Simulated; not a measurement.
System: KCl (wurtzite type before relaxing), space group P6_3/mmc (No. 194), 4 atoms in the cell, relaxed with r2SCAN; a = 5.344 Å, c = 6.239 Å (hexagonal axes). Starting point: PBE, built-in PAW set, no spin polarisation, no spin-orbit coupling, 6×6×2 k mesh, 420 eV cutoff, fixed occupations. Many-body step: G0W0 with empty bands 250, screening cutoff 80 eV and frequency treatment contour deformation.

In PBE the smallest gap over these k points is 4.77 eV, with direct gaps of 4.77 eV at Γ, 6.41 eV at A and 6.44 eV at K.

Question: What does G0W0 give?

Answer: Over the k points that were corrected, the smallest gap goes from 4.77 eV in PBE (direct at Γ) to 7.42 eV in G0W0 (direct at Γ), a change of +2.65 eV (+56 %). Counted from the valence top, the lowest empty level moves by +2.65 eV at Γ, +2.76 eV at A and +2.85 eV at K; over the 14 points that were corrected the shifts run from +2.65 to +2.91 eV: a spread of 0.26 eV on a mean of 2.77 eV, so one scissor shift describes this level only roughly. The quasiparticle weight (renormalisation factor) lies between 0.81 and 0.88 for the top filled and first empty levels.

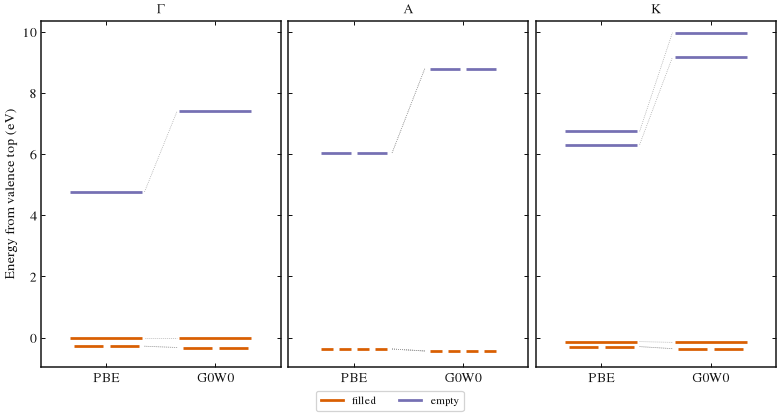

Levels at Γ, A and K in PBE and in G0W0, each set counted from its own valence top. Degenerate partners of corrected states are drawn at the same energy.

```
k point  PBE direct gap (eV)  G0W0 direct gap (eV)
      Γ                 4.77                  7.42
      A                 6.41                  9.23
      K                 6.44                  9.31
```

The k mesh is coarse (spacing up to 0.50 Å⁻¹), so the values aren't converged. The usual form of KCl is rocksalt. Bands, cutoffs and mesh are finite, so these values aren't at the basis limit.

Run time: the run behind this (4 atoms in its input) took 1.8 min on 2 threads of Intel Xeon 6975P-C (Granite Rapids), with a peak memory of 0.77 GiB. The command was `dft run input.yaml --threads 2 --pin off --max-ram 3686MiB --backend cpu --events-out ev --progress --plain --runs-dir out`. The host was shared with other jobs. The program was a development build.
